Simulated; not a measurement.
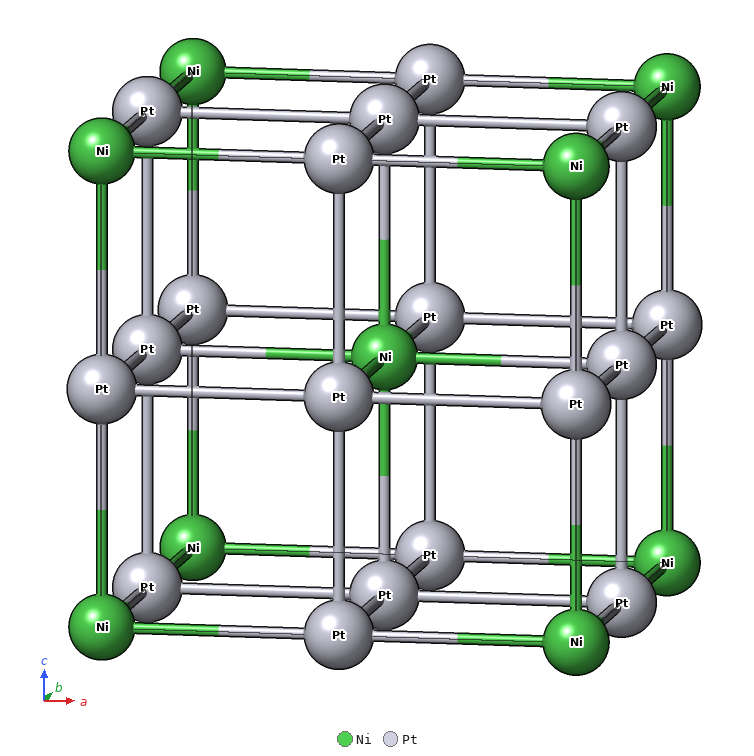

The structure above is drawn in ball-and-stick style and viewed slightly off an axis. Lines trace the edges of the conventional unit cell. Cell: a = 5.14 Å, b = 5.14 Å, c = 5.14 Å, α = 90.00°, β = 90.00°, γ = 90.00°.

The structure was taken from a random cell made by a generator, so it need not be a real form of the compound. Earlier steps of the study may have refined or changed the cell and positions. It was run through an electronic-structure code as a DFT input.

Q: Notes on the structure:

A: The stoichiometry is NiPt$_{3}$. The structure has Im-3m (No. 229) symmetry and a body-centred cubic lattice. With Z = 2, the cell contains 2 Ni, 6 Pt. The neighbours of Ni are six Pt in an octahedral arrangement at about 2.6 Å. Each Pt atom is coordinated by four Pt and two Ni in an octahedral arrangement (about 2.6 Å to Pt, 2.6 Å to Ni). The bonds build a three-dimensional framework.

Setup: unnamed code, DFT PBE, scalar-relativistic, plane waves, PAW; plane waves up to 420 eV, k-points about 0.14 Å⁻¹ apart, Gaussian smearing of 0.1 eV, no spin polarisation (a spin-restricted run, not always the ground state).

Q: Is it conducting or gapped at this level?

A: A metal: bands cross the Fermi level.

Q: How charged are the atoms, by the Bader scheme?

A: Ni +0.39 e; Pt -0.13 e.

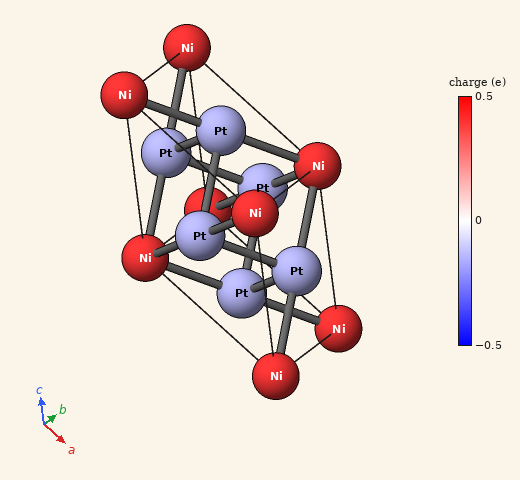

The atoms coloured by those charges. The run's cell of 4 atoms is drawn, so axes and origin can differ from the first picture.

Q: Is this an equilibrium geometry for the method given?

A: Yes. All forces vanish to within 0.01 eV/Å. The pressure is 0.0 GPa, close to zero.

Run time: the PBE single point behind this (4 atoms in its input) took 90 s (wall time) on one thread of Intel Xeon Platinum 8259CL (Skylake/Cascade Lake), with a peak memory of 0.55 GiB. Command: `dft run input.yaml --threads 1 --pin off --max-ram 2560MiB --backend cpu --events-out ev --progress --plain --runs-dir out`. The host was shared, and the program was a development build.
